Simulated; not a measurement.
**Ba2ZrO4: density, localisation and related maps**

The calculation's input:

```
crystal:
  lattice:
    - [-2.024254909, 2.024254909, 6.464559059]
    - [2.024254909, -2.024254909, 6.464559059]
    - [2.024254909, 2.024254909, -6.464559059]
  atoms:
    - { symbol: Ba, position: [0.3518255601, 0.3518255601, 0.0] }
    - { symbol: Ba, position: [0.6481744399, 0.6481744399, 0.0] }
    - { symbol: Zr, position: [0.0, 0.0, 0.0] }
    - { symbol: O, position: [0.5, 0.0, 0.5] }
    - { symbol: O, position: [0.0, 0.5, 0.5] }
    - { symbol: O, position: [0.8393830117, 0.8393830117, 0.0] }
    - { symbol: O, position: [0.1606169883, 0.1606169883, 0.0] }
basis:
  ecutwfc: 420
kpoints:
  mp_grid: { grid: [8, 8, 8] }
hamiltonian:
  xc: pbe
scf:
  occupations: { method: gaussian, width: 0.02 }
output:
  forces: true
  stress: true
  eigenvalues: true
  write_density: true
  write_potential: true
  elf: true
  volumetric_format: npy
relax:
  adjacent_minimum: "off"
  f_tol: 0.01
  max_steps: 30
  cell: { stress_tol: 0.1, fix: [volume] }
```

Launched as:

```sh
dft run input.yaml --threads 1 --pin off --max-ram 2560MiB --backend cpu --events-out ev --progress --plain --runs-dir out
```

Below, planes, directions and counts refer to the conventional cell (a = 4.05 Å, b = 4.05 Å, c = 12.93 Å, α = 90.00°, β = 90.00°, γ = 90.00°).

The fields are those of the relaxed geometry.

Space group I4/mmm; a generated structure, not necessarily the stable one; changed on purpose from its base cell (volume × 0.88, shape and atoms relaxed); computed pressure about 19 GPa in this cell.

These are results of DFT PBE, scalar-relativistic, plane waves, PAW, not measurements.

Core electrons are frozen (PAW), and the valence fields are smoothed inside the atomic spheres.

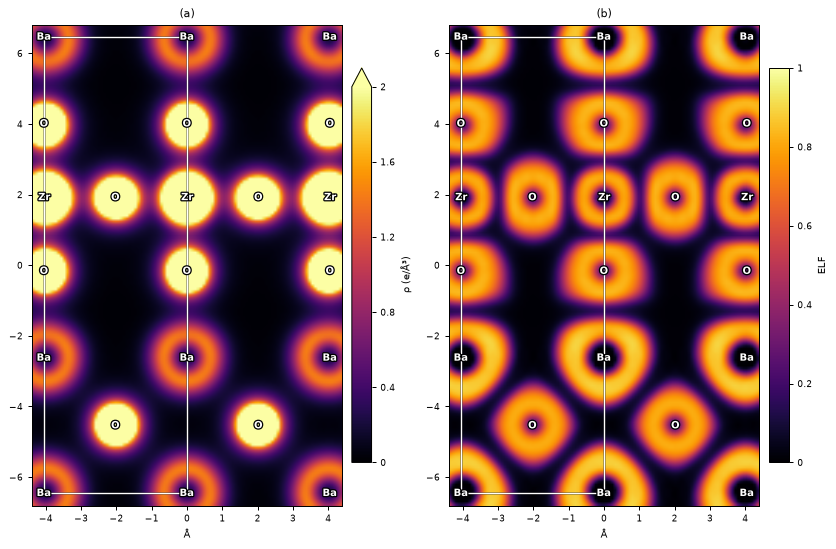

Figure 1. (a) valence pseudo-density; (b) ELF on the (100) plane of the conventional cell.

Q: Read the bonding off the picture.

A:
- The plane passes through Ba, Zr and O nuclei.
- Zr–O (2.02 Å): ρ at the midpoint is about 0.8 e/Å³; the ELF peaks at about 0.85 in the valence shell of O, 0.6 Å from its nucleus, and drops to about 0.20 between the two atoms: no localised pair shows between them.
- Ba–O (2.46 Å): ρ at the midpoint is about 0.41 e/Å³; the ELF is about 0.25 at the midpoint; a largely ionic contact.
- Zr–O (2.09 Å): ρ at the midpoint is about 0.71 e/Å³; the ELF peaks at about 0.85 in the valence shell of O, 0.6 Å from its nucleus, and drops to about 0.20 between the two atoms; no shared electron pair shows on this line.
- Ba–O (2.79 Å): ρ is about 0.22 e/Å³ halfway; the ELF is about 0.15 at the midpoint; a closed-shell, largely ionic contact.
- Between the atoms the lowest density in this plane is 0.02 e/Å³.
- The features right at Ba and Zr lie inside the PAW spheres, where the map follows smoothed inner orbitals and isn't to be read closely.

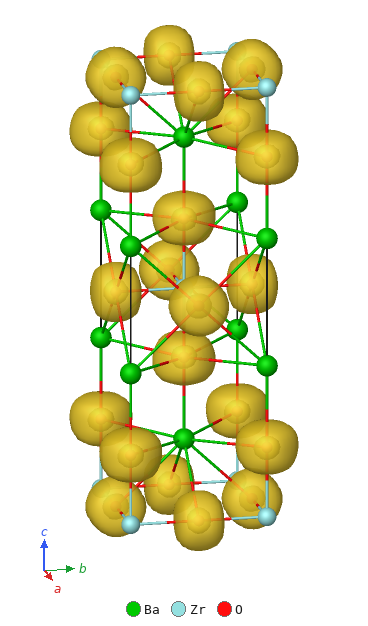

Figure 2. Isosurface of the electron localisation function at 0.7 (yellow), seen slightly off an axis. Only the valence region is drawn (cores and ρ < 0.01 e/Å³ removed). Sticks mark near contacts.

Q: Identify the bonds, lone pairs and shells in this picture.

A: The surface consists of eight regions wrapped around O (the valence shell of each), counted in one cell of 14 atoms. Any copies at cell faces, edges or corners count once.

Q: Does the calculation give a band gap?

A: It is gapped, with a Kohn–Sham gap of 3.1 eV on the k-point mesh, an upper bound to the gap of this method.

Timing: the PBE fixed-volume relaxation behind this (7 atoms in its input) took 1.8 min of wall time on one thread of Intel Xeon Platinum 8259CL (Skylake/Cascade Lake), with a peak memory of 0.58 GiB. The host was shared, so the time is rough. The program was a development build.
